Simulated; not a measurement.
Molecular dynamics of AlGaN₂ (part 5 of 5)

The same run, continued: AlGaN₂ (32 atoms in the cell); DFT, PBEsol, plane waves, PAW, no spin polarisation; cutoff 420 eV, 2×2×2 k-mesh, Fermi–Dirac smearing of 0.069 eV. The structure was built on a prototype by a generator; it need not be a known phase. The geometry comes from this level: r2SCAN. It belongs to a series of runs on one base structure; here: NVT, Langevin thermostat at 800 K.

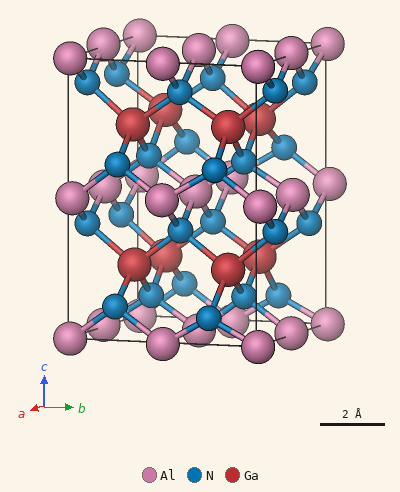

**Figure 1.** The geometry at step 40 of the log (ball-and-stick view of the cell of the calculation, seen slightly off an axis).

### Trajectory as extended XYZ, continued
```
32
Lattice="6.2769 0.0000 0.0000 0.0000 6.2769 0.0000 0.0000 0.0000 8.8454" Properties=species:S:1:pos:R:3:forces:R:3 step=40 time_fs=40.0 energy=-40227.35829 temperature=358.2
Al   -0.0282    0.0541   -0.0122    0.6640  -0.3880  -0.4571
N     0.0558    1.5812    1.0731    0.2879   0.3143  -0.5727
Ga    1.6920    1.5437    2.1489   -1.0289   0.2745   0.8585
N     1.5680    0.0277    3.3603   -0.6261  -0.2348  -0.4956
Al   -0.0541    0.1136    4.4164    2.6086  -0.0513   1.1946
N     0.0463    1.6602    5.5563   -0.5532  -0.7726  -0.3978
Ga    1.5243    1.4775    6.7243    1.2603  -0.0937  -0.6441
N     1.6251   -0.0996    7.8042   -1.0484   0.3279  -0.1775
Al   -0.0027    3.1567   -0.0483   -0.3512  -1.2386   0.2942
N     0.0219    4.7032    0.8321   -0.2383   0.8398   3.5711
Ga    1.5618    4.6431    2.2301   -0.7780   1.5463  -0.5440
N     1.7158    3.1448    3.2904   -1.2796  -1.0901   1.6140
Al    0.1296    3.1728    4.5053   -0.5672   0.9936  -1.2729
N    -0.0204    4.8792    5.5047   -1.1492  -1.5307  -0.5076
Ga    1.4393    4.5716    6.5596    2.0639   1.2126   1.3928
N     1.5049    3.0585    7.7904    1.7163   0.5676  -0.2917
Al    3.1232    0.0077    0.0622   -0.3780  -0.0356   0.4569
N     3.2249    1.6419    1.0779    0.3582  -0.6692  -0.4245
Ga    4.8371    1.6792    2.2308   -0.7304  -0.6826   0.3041
N     4.7820    0.0859    3.4565   -2.7366  -0.2404  -2.5395
Al    3.0715    0.0344    4.4270    1.1680  -0.6095  -0.1687
N     3.2000    1.5547    5.4768   -1.4701   0.3699   0.0529
Ga    4.6570    1.5556    6.6301    0.8467   0.1698   0.7572
N     4.6222    0.0261    7.8871    1.1334   0.0111  -1.5825
Al    3.1116    3.1913    0.0221    0.5859  -0.3257  -0.6602
N     3.0996    4.6966    1.1531    1.1544   0.7191  -1.0064
Ga    4.7655    4.7798    2.1899    0.1609  -0.0332   0.2560
N     4.8353    3.2136    3.3741    0.1740   0.0669   0.2820
Al    3.2281    3.1192    4.4108    0.1689   0.2083  -0.2931
N     3.0942    4.6902    5.4057   -0.0762   0.0556   1.1007
Ga    4.5949    4.7204    6.6735    0.5513   0.7794  -0.7223
N     4.7741    3.1650    7.7270   -1.8916  -0.4606   0.6232
```

### Summary

| quantity | value |
| --- | --- |
| outcome | finished |
| mean temperature over the second half | 452 K |
| trajectory | 40 steps, 40 fs |
| ensemble | nvt_langevin |
| temperature in the input | 800 K |
| time step | 1.0 fs |
| space group of the start (tolerance 0.01 Å) | P-4m2 (115) |
| electrons treated | 208 |
| potential energy (free energy of the electrons) (last step) | −40227.3583 eV |
| Fermi energy (last step) | 9.720 eV |
| largest force (length of the vector) (last step) | 3.741 eV/Å |
| hardware | 4 threads of Arm Neoverse N1, 54 GiB of memory available, shared host |
| wall time | 5.9 min (CPU time 23 min) |
| peak memory | 1.6 GiB |

### Remarks

The k-point mesh may be coarse for a cell of this size, so the results may not be converged. So short a trajectory is not equilibrated. The logged temperature at the start can lie below the typed one, since it is counted over all degrees of freedom. The mean temperature stays far from the 800 K of the thermostat over the second half: the run isn't equilibrated.
